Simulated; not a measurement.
System: ZnBr2, space group R3m (No. 160), 3 atoms in the primitive cell, relaxed with r2SCAN+rVV10; a = 3.628 Å, c = 19.642 Å (hexagonal axes). Starting point: PBE, built-in PAW set, no spin polarisation, no spin-orbit coupling, 4×4×4 k mesh, 420 eV cutoff, fixed occupations. Many-body step: G0W0 with empty bands 121, screening cutoff 80 eV and frequency treatment contour deformation.

In PBE the smallest gap over these k points is 2.30 eV, with direct gaps of 2.39 eV at Γ, 2.89 eV at L and 3.29 eV at Z.

Q: What does G0W0 give?

A: Over the k points that were corrected, the smallest gap goes from 2.30 eV in PBE (Z to Γ) to 3.73 eV in G0W0 (Z to Γ), a change of +1.43 eV (+62 %). Counted from the valence top, the lowest empty level moves by +1.43 eV at Γ, +1.50 eV at L and +1.56 eV at Z; over the 13 points that were corrected the shifts run from +1.43 to +1.64 eV: a spread of 0.21 eV on a mean of 1.57 eV, so one scissor shift describes this level only roughly. The top filled level also moves against the valence top, by −0.15 eV at (0.25, −0.50, −0.25). The quasiparticle weight (renormalisation factor) lies between 0.76 and 0.81 for the top filled and first empty levels.

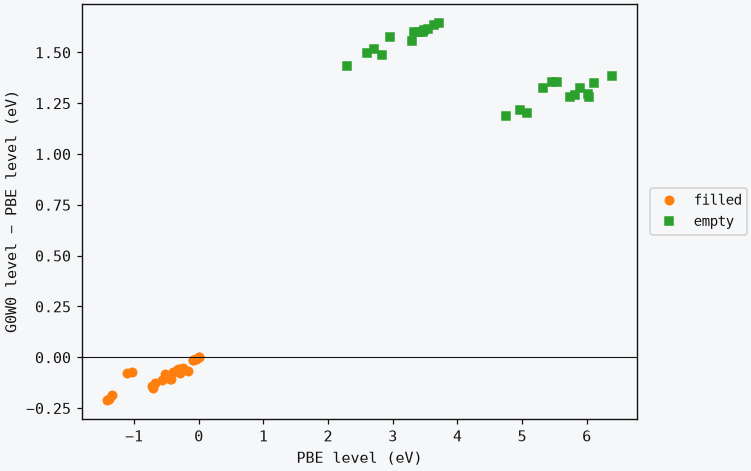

Change of each level from PBE to G0W0 against its PBE energy, both sets counted from their own valence top.

| k point | PBE direct gap (eV) | G0W0 direct gap (eV) |
| --- | --- | --- |
| Γ | 2.39 | 3.84 |
| L | 2.89 | 4.46 |
| Z | 3.29 | 4.85 |

The k mesh is coarse (spacing up to 0.51 Å⁻¹), so the values aren't converged. The filled d shell of Zn makes such GW gaps lie low. Spin-orbit coupling is left out, which matters for Br. The cell was built by a generator and needn't be a form met in nature. Bands, cutoffs and mesh are finite, so these values aren't at the basis limit.

Cost: the run behind this (3 atoms in its input) took 59 s of wall time on 2 threads of Arm Neoverse V1, with a peak memory of 0.45 GiB. Command: `dft run input.yaml --threads 2 --pin off --max-ram 3686MiB --backend cpu --events-out ev --progress --plain --runs-dir out`. The host was shared, and the program was a development build.
